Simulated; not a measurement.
**Gd₂SeO₂: density, localisation and related maps**

The calculation's input:

```
crystal:
  lattice:
    - [3.9054972334, 0.0, 0.0]
    - [-3.9054972334, 6.7598152233, -0.0001513309]
    - [0.0, -0.0001546548, 6.9106628986]
  atoms:
    - { symbol: Gd, position: [0.3334986616, 0.3334986616, 0.289931168], spin: 7.0 }
    - { symbol: Gd, position: [0.6665013384, 0.1665013384, 0.710068832], spin: 7.0 }
    - { symbol: O, position: [0.3332282137, 0.3332282137, 0.6254521142] }
    - { symbol: O, position: [0.6667717863, 0.1667717863, 0.3745478858] }
    - { symbol: Se, position: [0.0, 1.0, 1.0] }
    - { symbol: Gd, position: [0.3334986616, 0.8334986616, 0.289931168], spin: -7.0 }
    - { symbol: Gd, position: [0.6665013384, 0.6665013384, 0.710068832], spin: -7.0 }
    - { symbol: O, position: [0.3332282137, 0.8332282137, 0.6254521142] }
    - { symbol: O, position: [0.6667717863, 0.6667717863, 0.3745478858] }
    - { symbol: Se, position: [0.0, 0.5, 1.0] }
basis:
  ecutwfc: 500
  ecutrho_ratio: 4
kpoints:
  mp_grid: { grid: [8, 4, 4] }
hamiltonian:
  xc: r2scan
scf:
  occupations: { method: gaussian, width: 0.05 }
output:
  forces: true
  stress: true
  eigenvalues: true
  populations: true
  hubbard: { sites: [{ species: Gd, l: f }] }
  write_density: true
  write_potential: true
  elf: true
  volumetric_format: npy
magnetization:
  spin_polarized: true
```

Command:

```sh
dft run input.yaml --threads 4 --pin off --max-ram 8192MiB --backend cpu --events-out ev --progress --plain --runs-dir out
```

Below, planes, directions and counts refer to the cell of the magnetic structure (a = 6.76 Å, b = 3.91 Å, c = 6.91 Å, α = 90.00°, β = 90.00°, γ = 90.00°).

Space group P-3m1 (the run itself found P21/m); started from the Ce2O2S prototype; spin-polarised.

These are results of DFT r2SCAN, scalar-relativistic, plane waves, PAW, not measurements.

In a PAW calculation such maps are meaningful between the atoms, not at the nuclei.

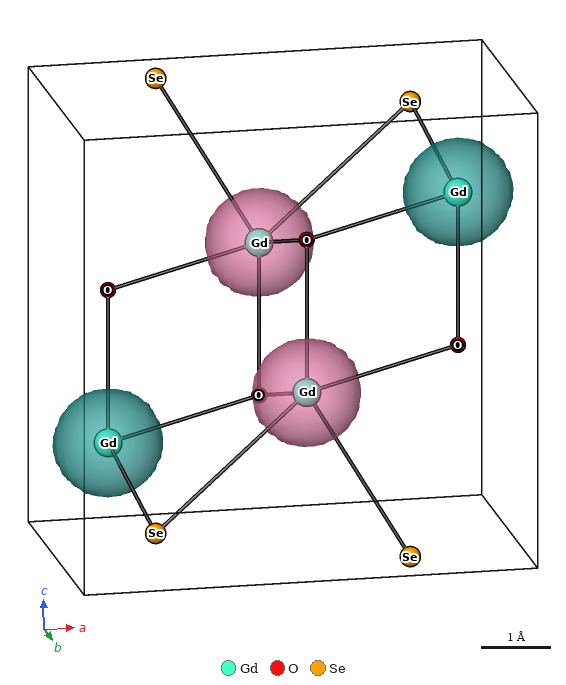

Figure 1. Isosurfaces of the spin density (up minus down) at +0.5 (teal) and −0.5 e/Å³ (pink), seen at an oblique angle. Sticks mark near contacts.

**Which atoms carry the moments, and with what signs?**

The largest spin moments sit on Gd: +6.9 μB (×2) and −6.9 μB (×2) in one cell of 10 atoms: antiferromagnetic in this solution, which needn't be the ground state, with some nearest magnetic neighbours parallel and some opposed. The cell of the calculation (10 atoms) carries 0.0 μB of net spin moment.

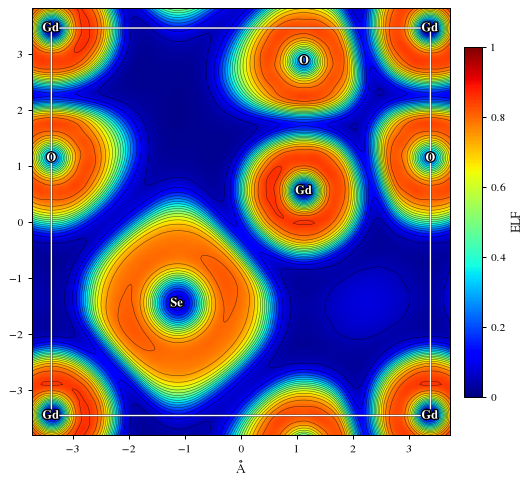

Figure 2. ELF on the (010) plane of the cell of the magnetic structure.

**What does the map show?**

The section cuts through Gd, O and Se sites.
Gd–O (2.32 Å): the ELF peaks at about 0.85 in the valence shell of O, 0.6 Å from its nucleus, and drops to about 0.15 between the two atoms (no localised pair shows between them).
Gd–Se (3.02 Å): the ELF is about 0.25 at the midpoint and 0.10 at its lowest between the atoms: no localised pair shows between them.
The features right at Gd lie inside the PAW spheres, where the map follows smoothed inner orbitals and isn't to be read closely.

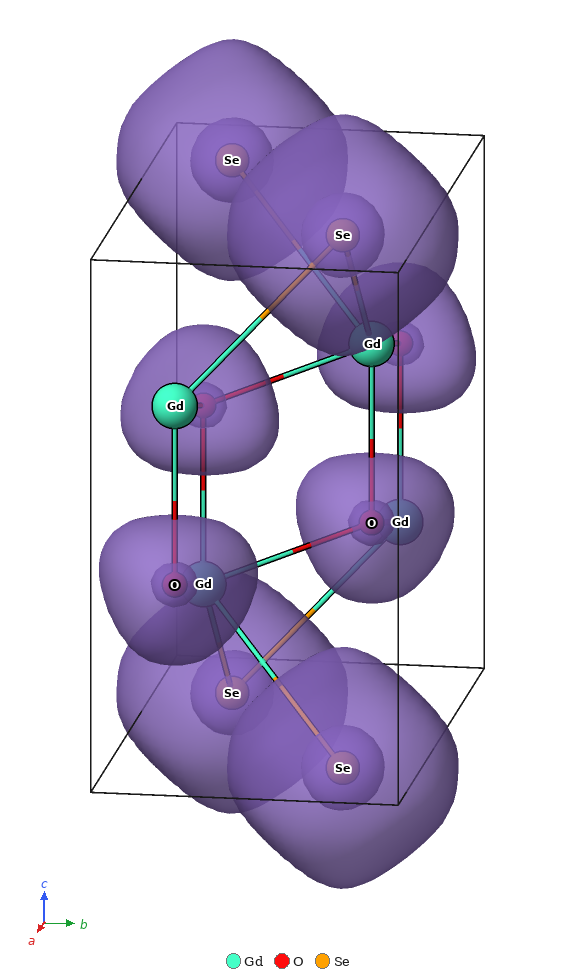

Figure 3. Isosurface of the ELF at 0.6 (purple), seen at an oblique angle. Core shells and regions of very low density are left out. Sticks mark near contacts.

**Describe the localisation domains.**

At this value the surface marks out four regions wrapped around O (the valence shell of each) and two regions wrapped around Se (the valence shell of each), counted in one cell of 10 atoms. Regions shared between cells count once.

**Does the calculation give a band gap?**

It is gapped, with a Kohn–Sham gap of 2.5 eV at the computed k-points (the band edges may lie off the mesh, which would make the gap smaller).

The r2SCAN single point behind this (10 atoms in its input) took 81 s on 4 threads of Arm Neoverse V1, with a peak memory of 2.1 GiB. The host was shared, so the time is rough. The program was a development build.
